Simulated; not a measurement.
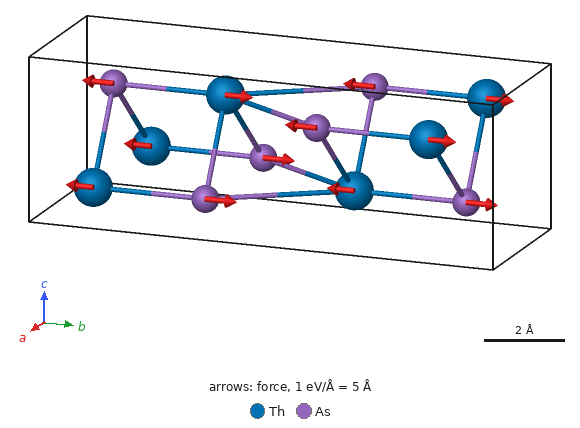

Starting geometry of solid ThAs (built on the CrB type) (coarse preliminary run) with the computed forces as red arrows. The picture is a ball-and-stick view of the conventional cell (2 times the calculation's cell), seen slightly off an axis. Lengths and directions refer to the drawn axes.

Case: volume 27.278 Å^3/atom.

Level of theory: DFT PBEsol, scalar-relativistic, plane waves, PAW. Set-up: plane-wave cutoff 420 eV; k-point mesh 4 × 4 × 4; occupations gaussian; smearing width 0.05 eV; no spin polarisation; cell relaxed at fixed volume; force threshold 0.04 eV/Å; at most 40 steps.

**What follows when this structure is relaxed?**

It isn't relaxed: the largest force vector, on As atoms, is 0.17 eV/Å. The atoms end up moving mostly along the starting forces (cosine between the two patterns 1.00). The energy falls by 11.1 meV per atom in 2 accepted moves (3 points after the start). The largest force component goes from 0.17 to 0.039 eV/Å. The pressure goes from −3.09 to −5.69 GPa. At 1 point the geometry stayed and the basis and grid were re-selected for the new cell (energy shift of less than 0.05 meV per atom at most each time). The largest moves relative to the cell, 0.063 Å, are those of As atoms. By element the largest moves are As 0.063 Å, Th 0.057 Å. The drawn cell changes at constant volume: a 4.075 → 4.073 Å (0.0 %), b 12.454 → 12.102 Å (−2.8 %), c 4.300 → 4.427 Å (+3.0 %). Among the contacts that change: As–Th 3.811 → 3.634 Å, As–Th 2.971 → 3.017 Å, As–Th 3.006 → 3.042 Å. The space group stays Cmcm (No. 63).

A run of the PBEsol fixed-volume relaxation behind this (4 atoms in its input) needed 8.8 s of wall time on 4 threads of Arm Neoverse V1. The command was `dft run input.yaml --threads 4 --pin off --max-ram 4096MiB --backend cpu --events-out ev --progress --plain --runs-dir out`. The host was shared, and the program was a development build.
